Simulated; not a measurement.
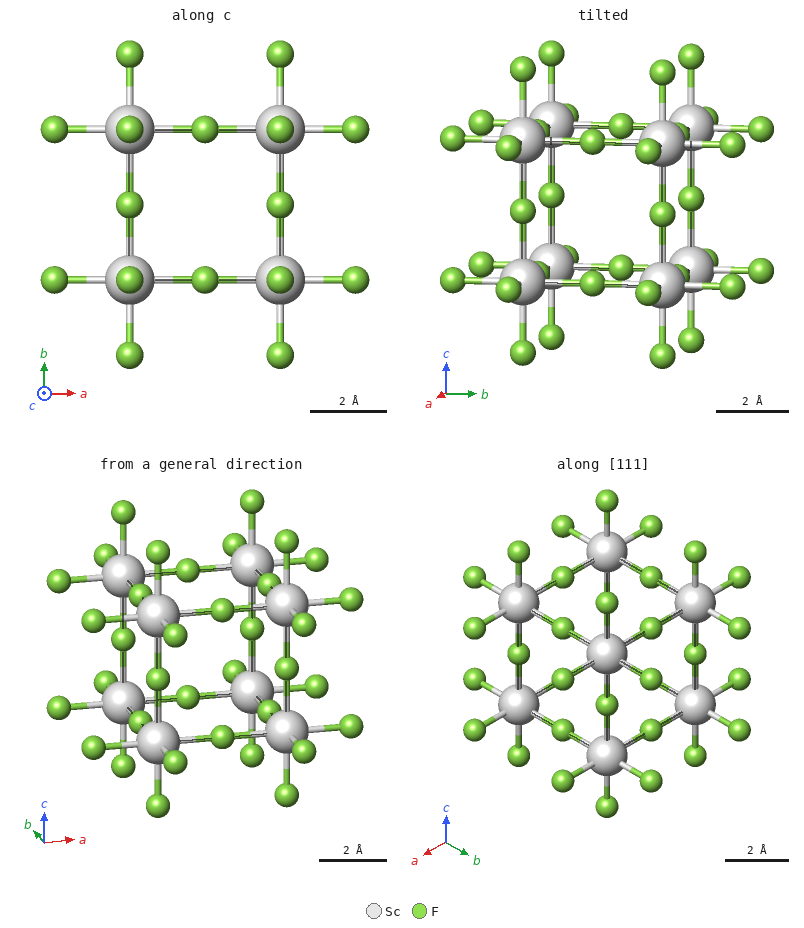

The crystal in a ball-and-stick representation, seen along the c axis, slightly off an axis, from a general direction and along [111]. One conventional unit cell is framed, with atoms on its boundary repeated. Some neighbours outside the box are added.

Cell dimensions are a = 4.012 Å, b = 4.012 Å, c = 4.012 Å, α = 90.00°, β = 90.00°, γ = 90.00°.

The composition is ScF3.

Which of the 230 space groups is it?

Answer. Pm-3m (No. 221), with Sc on 1a and F on 3d.

Which textbook structure type do you recognise?

Answer. ReO₃ type.

Which atoms are bonded to Sc?

Answer. Each Sc has six F in an octahedral arrangement at about 2.0 Å.

Describe the connectivity.

Answer. The bonds build a three-dimensional framework.

Its origin is a structure type known for this compound. Earlier steps of the study may have refined or changed the cell and positions. It went into a calculation with the program.

The r2SCAN single point behind this (4 atoms in its input) took 3.4 s on 4 threads of Arm Neoverse V2, with a peak memory of 0.48 GiB. The host was shared, and the program was a development build.
